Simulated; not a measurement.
# ZrO2: what the fields show

Input

```
crystal:
  lattice:
    - [0.0, 4.5405432256, 4.5405432256]
    - [4.5405432256, 0.0, 4.5405432256]
    - [4.5405432256, 4.5405432256, 0.0]
  atoms:
    - { symbol: Zr, position: [0.5, 0.5, 0.5] }
    - { symbol: Zr, position: [0.75, 0.75, 0.75] }
    - { symbol: O, position: [0.625, 0.125, 0.625] }
    - { symbol: O, position: [0.625, 0.625, 0.625] }
    - { symbol: O, position: [0.125, 0.625, 0.625] }
    - { symbol: O, position: [0.625, 0.625, 0.125] }
basis:
  ecutwfc: 420
kpoints:
  mp_grid: { grid: [4, 4, 4] }
  band_path:
    path:
      - [[0.0, 0.0, 0.0], [0.5, 0.0, 0.5], [0.625, 0.25, 0.625]]
      - [[0.375, 0.375, 0.75], [0.0, 0.0, 0.0], [0.5, 0.5, 0.5], [0.5, 0.25, 0.75], [0.5, 0.0, 0.5]]
    npoints: 14
hamiltonian:
  xc: pbe
scf:
  occupations: { method: gaussian, width: 0.02 }
  n_extra_bands: 15
output:
  forces: true
  stress: true
  eigenvalues: true
  populations: true
  dos: { projected: true, de: 0.02, nscf_kmesh: { grid: [6, 6, 6] } }
  bader: true
  write_density: true
  write_potential: true
  elf: true
  volumetric_format: npy
```

Run with:

```sh
dft run input.yaml --threads 1 --pin off --max-ram 2560MiB --backend cpu --events-out ev --progress --plain --runs-dir out
```

Below, planes, directions and counts refer to the conventional cell (a = 9.08 Å, b = 9.08 Å, c = 9.08 Å, α = 90.00°, β = 90.00°, γ = 90.00°).

Space group Fd-3m; a structure generated by program, which may or may not match a known phase.

All numbers below come from an electronic-structure code, DFT PBE, scalar-relativistic, plane waves, PAW.

The density is the valence pseudo-density of a PAW calculation; it isn't the true density close to the nuclei.

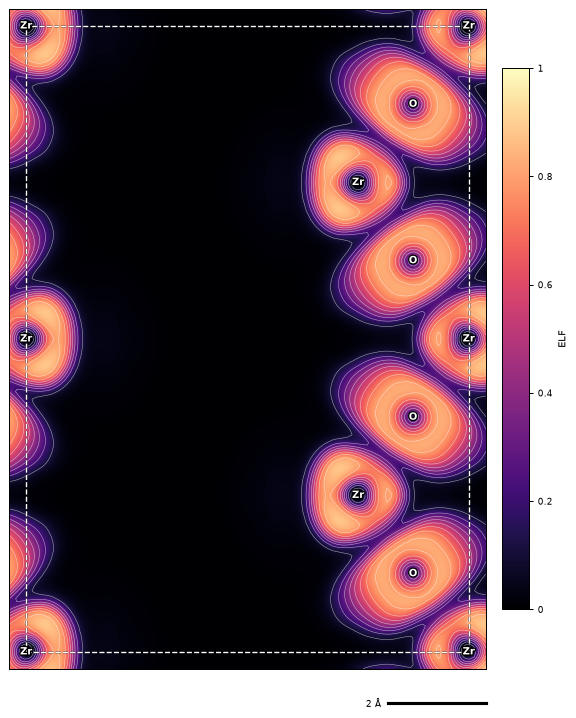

Figure 1. Electron localisation function on the (011) plane of the conventional cell.

### Read the bonding off the picture.

- Atoms in the plane: Zr and O.
- Zr–O (1.97 Å): the ELF peaks at about 0.80 in the valence shell of O, 0.6 Å from its nucleus, and drops to about 0.25 between the two atoms (no localised pair shows between them).
- The features right at Zr lie inside the PAW spheres, where the map follows smoothed inner orbitals and isn't to be read closely.

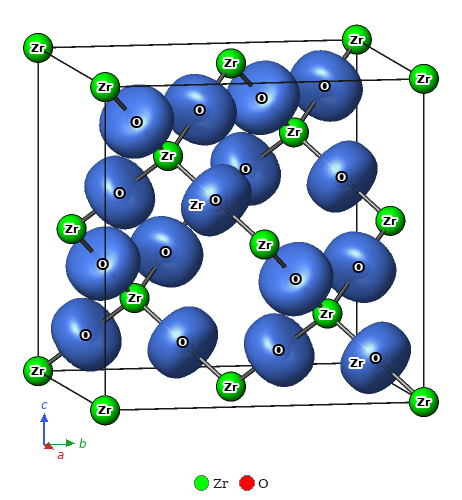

Figure 2. Isosurface of the ELF at 0.65 (blue), seen slightly off an axis. Core shells and regions of very low density are left out. Sticks mark near contacts.

### Identify the bonds, lone pairs and shells in this picture.

At this value the surface marks out 16 regions wrapped around O (the valence shell of each), counted in one cell of 24 atoms. Any copies at cell faces, edges or corners count once.

### Does the calculation make it a metal, or give it a gap?

It is gapped, with a Kohn–Sham gap of 4.7 eV at the computed k-points (the band edges may lie off the mesh, which would make the gap smaller).

### What Bader charges does the calculation give?

Electrons move from Zr towards O. Bader charges: Zr +2.52 and O −1.26 e.

Cost: the PBE single point behind this (6 atoms in its input) took 70 s of wall time on one thread of Arm Neoverse V1, with a peak memory of 0.57 GiB. The host was shared, and the program was a development build.
